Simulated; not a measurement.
**GaCuSe$_{2}$: density, localisation and related maps**

The calculation's input:

```
crystal:
  lattice:
    - [-2.7271944653, 2.7316563342, 5.5183468755]
    - [2.8002864413, -2.7998334209, 5.5894212667]
    - [2.7311928323, 2.8038317879, -5.5526476972]
  atoms:
    - { symbol: Cu, position: [-0.0046473061, -0.0065161696, -0.0046998152] }
    - { symbol: Se, position: [0.3766515658, 0.3681827594, 0.4980600984] }
    - { symbol: Cu, position: [0.7453623882, 0.2446492318, 0.493417192] }
    - { symbol: Se, position: [0.1169559281, 0.6289792654, 0.0054017837] }
    - { symbol: Ga, position: [0.4821323736, 0.4844091786, -0.0195627818] }
    - { symbol: Se, position: [0.8699090596, 0.8999854559, 0.5172643211] }
    - { symbol: Ga, position: [0.2540974089, 0.7437694461, 0.4987002222] }
    - { symbol: Se, position: [0.6455626138, 0.1292136036, 0.0225929612] }
kpoints:
  mp_grid: { grid: [4, 4, 4] }
hamiltonian:
  xc: pbesol
scf:
  occupations: { method: fermi_dirac, width: 0.05 }
relax:
  f_tol: 0.01
  cell: {}
  max_steps: 120
output:
  write_density: true
  write_potential: true
  elf: true
  volumetric_format: npy
```

Launched as:

```sh
dft run input.yaml --threads 4 --pin off --max-ram 4608MiB --backend cpu --events-out ev --progress --plain --runs-dir out
```

Below, planes, directions and counts refer to the conventional cell (a = 5.57 Å, b = 5.57 Å, c = 11.07 Å, α = 90.00°, β = 90.00°, γ = 90.00°).

The fields are those of the run's last geometry, not of the input's.

Space group I-42d (the run itself found P1); started from the I-III-VI2 ordering on zincblende lattice prototype, which need not be the ambient phase; changed on purpose from its base cell (shaken); computed without spin polarisation.

Computed with DFT, PBEsol, plane waves, PAW.

The density is the valence pseudo-density of a PAW calculation; it isn't the true density close to the nuclei.

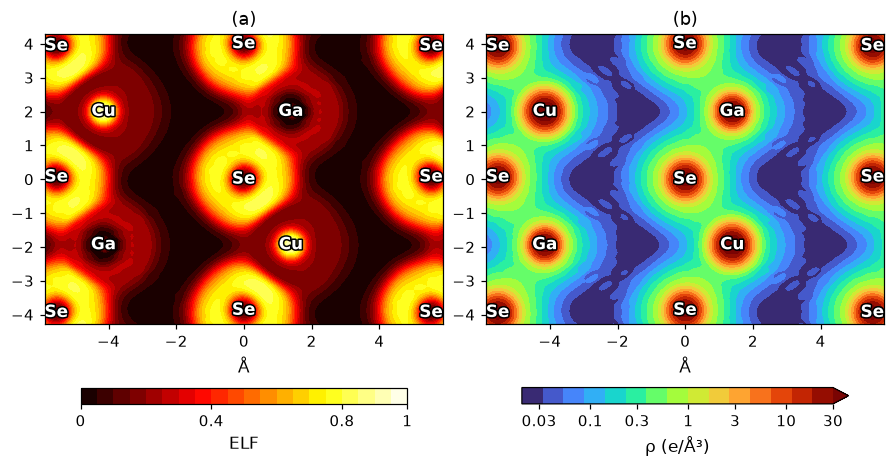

Figure 1. (a) ELF; (b) valence charge density (pseudo) on the (110) plane of the conventional cell.

Q: What do the fields say about this system?

A:
- The plane passes through Se, Cu and Ga nuclei.
- Cu–Se (2.38 Å): the density is about 0.49 e/Å³ at the midpoint; the ELF is about 0.45 at the midpoint.
- Ga–Se (2.43 Å): ρ is about 0.51 e/Å³ halfway; the ELF is about 0.70 at the midpoint.
- Between the atoms the lowest density in this plane is 0.01 e/Å³.
- The features right at Cu and Ga lie inside the PAW spheres, where the map follows smoothed inner orbitals and isn't to be read closely.

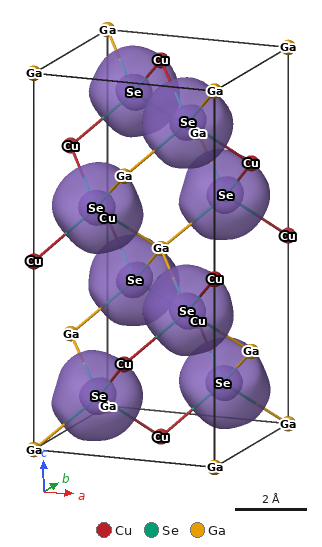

Figure 2. Isosurface of the ELF at 0.6 (purple), seen slightly off an axis. Core shells and regions of very low density are left out. Sticks mark near contacts.

Q: Identify the bonds, lone pairs and shells in this picture.

A: The surface consists of eight regions on Se in which the atom's valence shell and bonds are merged, counted in one cell of 16 atoms. Any copies at cell faces, edges or corners count once.

Time and hardware: the PBEsol relaxation behind this (8 atoms in its input) took 25 s of wall time on 4 threads of AMD EPYC 9R45 (Zen 5), with a peak memory of 0.87 GiB. The host was shared, and the program was a development build.
